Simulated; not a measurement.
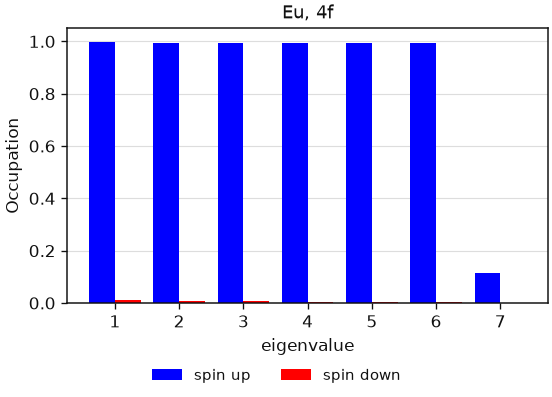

Write a caption with the findings.

Eigenvalues of the local occupation matrix of the f shell (Löwdin-orthogonalised atomic projectors). System: EuN, space group Fm-3m (No. 225), 2 atoms in the cell, rocksalt type. Method: DFT PBE+U, scalar-relativistic, plane waves, PAW, Ueff = 6 eV on Eu f, spin-polarised, 10×10×10 k mesh.

Counting eigenvalues over 0.6 as filled, Eu has 6 filled f states (f⁶), 6 up and 0 down; the eigenvalues sum to 6.1. The small eigenvalues come from mixing with neighbours' orbitals.

The occupations of the open shells lower the symmetry of the state. The cell is at −10 GPa in this functional. Spin-orbit coupling is left out, which matters for Eu. Open shells can settle in several states, and this one need not be the lowest.

Timing: a run of the PBE+U single point behind this (2 atoms in its input) needed 14 s of wall time on 2 threads of Arm Neoverse V1, with a peak memory of 0.44 GiB. The host was shared with other jobs. The program was a development build.
